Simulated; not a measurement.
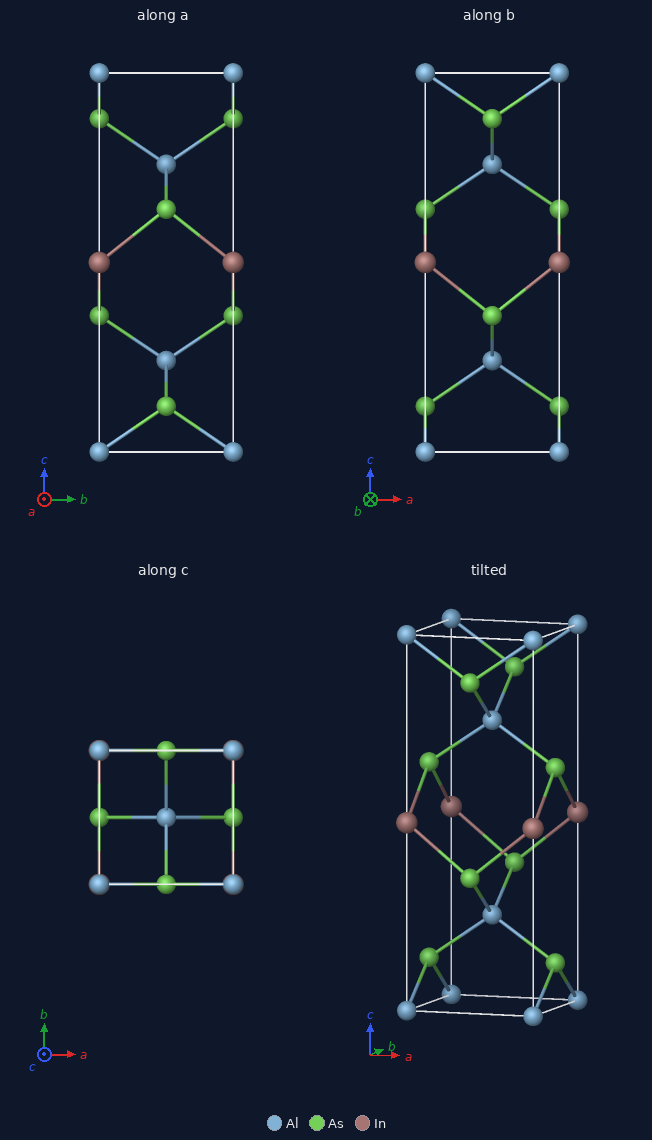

Crystal structure, ball-and-stick style, seen along the a axis, along the b axis, along the c axis and slightly off an axis. Atoms at the boundary of the conventional unit cell (the box) are drawn once for each face, edge or corner they touch.

Lattice parameters: a = 4.0870 Å, b = 4.0870 Å, c = 11.5715 Å, α = 90.000°, β = 90.000°, γ = 90.000°.

Reconstruct the structure as a CIF in P1 with every atom of the cell, with free fractional coordinates to two decimals.

```cif
data_structure
_symmetry_space_group_name_H-M 'P 1'
_symmetry_Int_Tables_number 1
_cell_length_a 4.0870
_cell_length_b 4.0870
_cell_length_c 11.5715
_cell_angle_alpha 90.000
_cell_angle_beta 90.000
_cell_angle_gamma 90.000
_cell_volume 193.28
loop_
_atom_site_label
_atom_site_type_symbol
_atom_site_fract_x
_atom_site_fract_y
_atom_site_fract_z
_atom_site_occupancy
Al1 Al 0.50 0.50 0.76 1
As1 As 0.50 0.00 0.88 1
Al2 Al 0.00 0.00 0.00 1
As2 As 0.00 0.50 0.12 1
Al3 Al 0.50 0.50 0.24 1
As3 As 0.50 0.00 0.36 1
In1 In 0.00 0.00 0.50 1
As4 As 0.00 0.50 0.64 1
```

Starting structure: a structure type filled with these elements by a generator (whether the compound takes this form wasn't checked). Earlier steps of the study may have refined or changed the cell and positions. It was run through an electronic-structure code as a DFT input.
